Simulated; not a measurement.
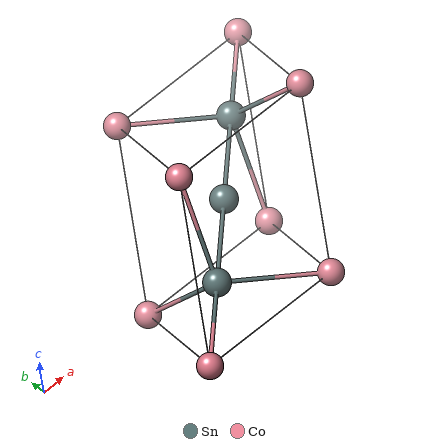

System: CoSn₃, space group Fm-3m (No. 225) (cell built by us, not taken from a database). The picture shows the cell.

Starting cell:
```xyz
4
Lattice="0.0000 3.5492 3.5492 3.5492 0.0000 3.5492 3.5492 3.5492 0.0000" Properties=species:S:1:pos:R:3 pbc="T T T"
Sn    1.7746    1.7746    1.7746
Sn    5.3238    5.3238    5.3238
Sn    3.5492    3.5492    3.5492
Co    0.0000    0.0000    0.0000
```

Computed with an electronic-structure code: several magnetic starts of one crystal ranked with cell and atoms relaxed in each order, signs over the magnetic atoms (u up, d down); plane-wave DFT of a periodic cell. Level: PBE.

- cell charge: 0 e
- exact exchange fraction: 0
- potentials: PAW default
- wave cutoff: 420 eV
- k mesh: 10x10x10
- k shift: none
- occupation rule: Gaussian
- occupation width: 0.1 eV

Describe the result: the energy above the lowest of each magnetic start. The cases: non-magnetic; ferromagnetic.

Among these starts the lowest is ferromagnetic; non-magnetic is 12.5 meV/atom higher.

```
magnetic start  energy above the lowest (meV/atom)  largest site moment (μB)    final order
  non-magnetic                                12.5                     0.000   non-magnetic
 ferromagnetic                                 0.0                     1.233  ferromagnetic
```

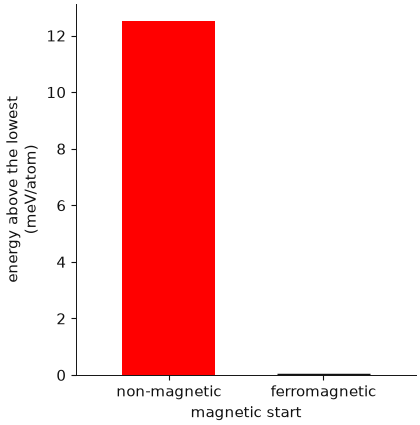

Of two timed runs behind this (PBE cell relaxation; inputs of 4 atoms), the shorter needed 85 s of wall time and the longer 2.3 min, on one thread of AMD EPYC (Zen 3). Launch command: `dft run input.yaml --threads 1 --pin off --max-ram 2560MiB --backend cpu --events-out ev --progress --plain --runs-dir out`. The hosts were shared, and the program was a development build.
